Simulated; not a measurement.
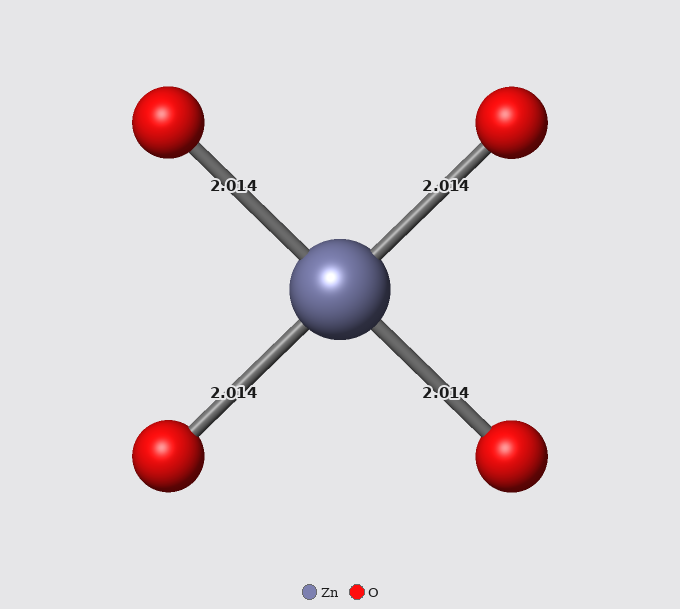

The surroundings of site Zn1 (at 0.000, 0.000, 0.500) in ZnO in space group P4/mmm, with bond lengths in Å.

The cell is taken from the geometry relaxed with DFT PBE, scalar-relativistic, plane waves, PAW; the starting structure was generated, so it need not be a known form of this composition.

```
Zn O
1.0
     2.84849    0.00000    0.00000
     0.00000    2.84849    0.00000
     0.00000    0.00000    4.75141
Zn O
1 1
Direct
  0.00000 0.00000 0.50000
  0.50000 0.50000 0.50000
```

Bond valence s = exp((R0 − d)/b), R0 fitted to published crystal structures with b = 0.37 Å; R0 in Å: Zn2+–O 1.689.

Question: Calculate the bond-valence sum of Zn1 from the bonds drawn.

Answer: 4 × 0.415 = 1.66 v.u., against a formal valence of 2: underbonded (bonds long for this ion) by 0.34.

Question: And over the whole structure?

Answer:
```
site              x, y, z  formal valence  bond-valence sum  difference
 Zn1  0.000, 0.000, 0.500              +2              1.66       -0.34
  O1  0.500, 0.500, 0.500              −2              1.66       -0.34
```

These sums include all anions within 5 Å. The global instability index (root mean square of the differences over all atoms) is 0.34 v.u.: above 0.2, which by the usual rule of thumb marks a strained structure, or a parameter that doesn't suit the bond. Cells relaxed with PBE tend to have slightly long bonds, which would lower such sums; a cell held at other lengths needn't follow.

Cost: the PBE cell relaxation behind this (2 atoms in its input) took 4.4 min of wall time on one thread of Arm Neoverse V2, with a peak memory of 0.52 GiB. Command: `dft run input.yaml --threads 1 --pin off --max-ram 2048MiB --backend cpu --events-out ev --progress --plain --runs-dir out`. The host was shared, so the time is rough. The program was a development build.
